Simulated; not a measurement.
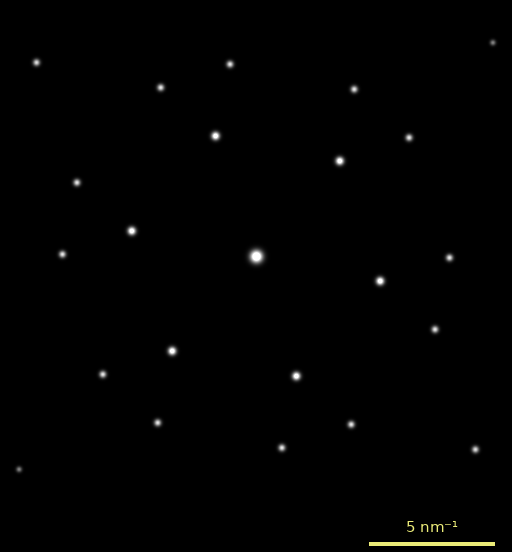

The pattern is a kinematic simulation for 300 kV electrons (no multiple scattering; isotropic B = 1 Å²).

It belongs to Ru, space group Pm-3n (No. 223), a = 4.81 Å. Structure: the input geometry of an electronic-structure calculation (not necessarily at equilibrium); the starting structure was generated, so it need not be a known form of this composition.

> Which low-index zone axis gives this pattern?

The spots form a hexagonal net with both shortest vectors at d = 3.40 Å, 60.0° apart. They index as -1 0 1 (itself too weak to see) and 0 -1 1 (itself too weak to see), so the zone axis is [111] (or an equivalent direction of <111>).

> Which reflections of this zone are missing, and why?

Reflections such as 0 1 -1, 1 -1 0, 1 0 -1 are allowed by the space group alone, but for these atoms absent or too weak to see.

> List the strongest reflections.

Strongest reflections with d > 1.05 Å, one of each family (|F|² from tabulated Gaussian fits of the electron scattering factors, times a small damping for the curvature of the Ewald sphere):

| hkl | d (Å) | I (strongest = 100) |
| --- | --- | --- |
| 2 -1 -1 | 1.965 | 100 |
| 3 -1 -2 | 1.286 | 35 |

Time and hardware: the calculation behind this (8 atoms in its input) took 22 s (wall time) on 2 threads (processor not recorded). The program was a development build.
